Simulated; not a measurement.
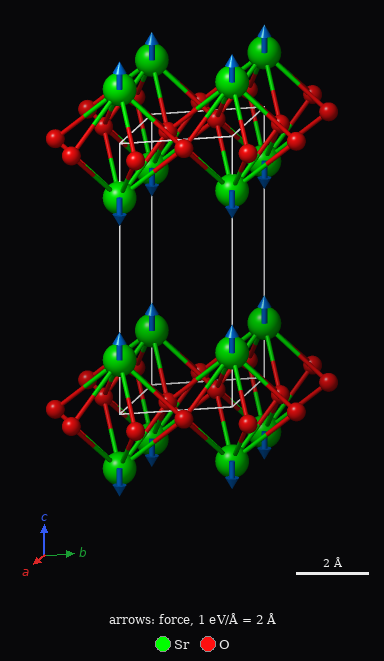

Starting geometry of crystalline SrO (a generated structure, set up in P6/mmm) (coarse preliminary run) with the computed forces as blue arrows. The picture is a ball-and-stick view of the cell of the calculation, seen slightly off an axis.

Method: DFT PBE, scalar-relativistic, plane waves, PAW. Set-up: plane-wave cutoff 420 eV; k-point mesh 6 × 6 × 2; occupations gaussian; smearing width 0.1 eV; no spin polarisation; cell and atoms relaxed; force threshold 0.04 eV/Å; at most 70 steps.

> What follows when this structure is relaxed?

It isn't relaxed: the largest force vector, on Sr atoms, is 0.41 eV/Å. Measured relative to the changing cell, the final displacements run against the starting forces (cosine between the two patterns −1.00). The energy falls by 1079 meV per atom in 7 accepted moves (9 points after the start). Largest force component: 0.41 eV/Å at the start, 0.034 eV/Å at the end. Pressure: 32.71 GPa at the start and −0.10 GPa at the end. At 2 points the geometry stayed and the basis and grid were re-selected for the new cell (energy shift of 80.6 meV per atom at most each time). The largest moves relative to the cell, 0.053 Å, are those of Sr atoms. O stays in place. The volume changes by +37.3 %, with a = b 3.237 → 3.941 Å (+21.8 %), c 7.838 → 7.258 Å (−7.4 %). Some distances before and after: Sr–Sr 3.237 → 3.941 Å, Sr–Sr 3.147 → 2.809 Å, O–Sr 2.443 → 2.674 Å. Bond angles that change, for instance: O–Sr–O 99.8° → 116.6°, Sr–O–Sr 80.2° → 63.4°, O–Sr–O 83.0° → 94.9°. The space group stays P6/mmm (No. 191).

Limits of the set-up: the k-point mesh may be coarse for a cell with partly filled bands.

Timing: the PBE cell relaxation behind this (4 atoms in its input) took 17 s on one thread of Arm Neoverse V1, with a peak memory of 0.33 GiB. The command was `dft run input.yaml --threads 1 --pin off --max-ram 2048MiB --backend cpu --events-out ev --progress --plain --runs-dir out`. The host was shared, and the program was a development build.
